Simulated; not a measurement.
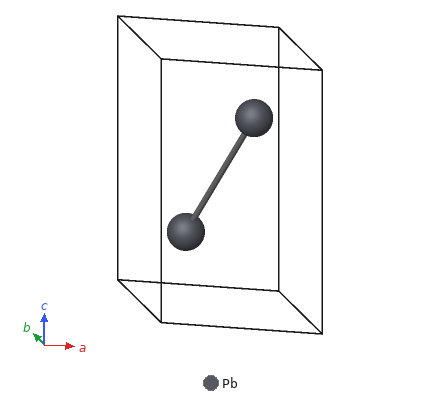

Pb (P6_3/mmc, No. 194): the end point of a relaxation with DFT, LDA (PW92), plane waves (420 eV) with PAW, scalar-relativistic; the starting structure was generated, so it need not be a known form of this composition.

```xyz
2
Lattice="3.4368 0.0000 0.0000 -1.7184 2.9764 0.0000 0.0000 0.0000 5.6434" Properties=species:S:1:pos:R:3 pbc="T T T"
Pb    0.0000    1.9843    1.4108
Pb    1.7184    0.9921    4.2325
```

Q: What will a dark-field STEM-like image along [100] show? The image is simulated as a sum over atoms of Z^1.8, blurred by a 1.30 Å probe (no channelling). Shot noise was added.

A: The columns repeat on a rectangular net of 2.98 × 5.64 Å (plane group p2mg). All columns are alike (Pb). The shortest distance between visible columns is 2.98 Å in projection. Along the beam the structure repeats every 3.44 Å (by the cell; the image doesn't show it).

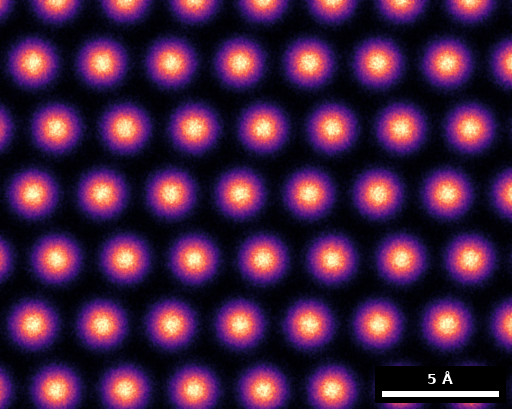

The simulated image.

The run behind this (2 atoms in its input) took 7.6 s (wall time) on 2 threads (processor not recorded). The program was a development build.
